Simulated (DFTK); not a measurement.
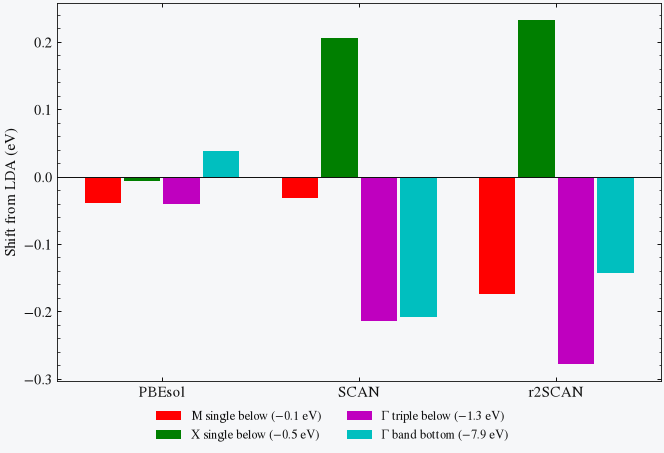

Levels near the Fermi level of simple cubic Au, space group Pm-3m (No. 221), 1 atom in the cell (cubic a = 2.748 Å), a metal, by four methods on one cell, as shifts from LDA. Each level is counted from the Fermi level of its run and named by k point, degeneracy (spin aside) and side; the legend gives its LDA energy; the band bottom is the lowest valence level above the core-like shells. The cell is at −10 GPa in LDA.

> Which method departs most from LDA, and how?

r2SCAN: it moves M single below by −0.17 eV, X single below by +0.23 eV, Γ triple below by −0.28 eV and Γ band bottom by −0.14 eV.

> How does the occupied bandwidth compare?

The Fermi level lies 7.87 eV (LDA), 7.83 eV (PBEsol), 8.07 eV (SCAN) and 8.01 eV (r2SCAN) above the band bottom.

```csv
method,M single below (eV),X single below (eV),Γ triple below (eV),Γ band bottom (eV)
LDA,−0.15,−0.49,−1.28,−7.87
PBEsol,−0.19,−0.50,−1.32,−7.83
SCAN,−0.18,−0.28,−1.50,−8.07
r2SCAN,−0.32,−0.26,−1.56,−8.01
```

Settings. LDA: SG15 1.2 (PBE), 10×10×10 k mesh, 1225 eV cutoff, Fermi-Dirac smearing of 0.05 eV (DFTK 0.8.2). PBEsol: SG15 1.2 (PBE), 10×10×10 k mesh, 1225 eV cutoff, Fermi-Dirac smearing of 0.05 eV (DFTK 0.8.2). SCAN: SG15 1.2 (PBE), 10×10×10 k mesh, 1225 eV cutoff, Fermi-Dirac smearing of 0.05 eV (DFTK 0.8.2). r2SCAN: SG15 1.2 (PBE), 10×10×10 k mesh, 1225 eV cutoff, Fermi-Dirac smearing of 0.05 eV (DFTK 0.8.2). No run carries moments or holds spin-orbit coupling.

The potentials were made for another functional. Spin-orbit coupling is left out, which matters for Au. The cell was built by a generator and needn't be a form met in nature. The Fermi levels are those of this mesh and smearing.

Wall time of the runs: PBEsol band structure, 2 min; LDA band structure, 2.1 min; r2SCAN band structure, 6.2 min; SCAN band structure, 6.6 min. They ran on one thread of AMD EPYC 7R43 (Zen 3). Launch command: `julia --threads=1 run.jl`. The times give a sense of scale, and aren't a controlled comparison. The hosts were shared with other jobs.
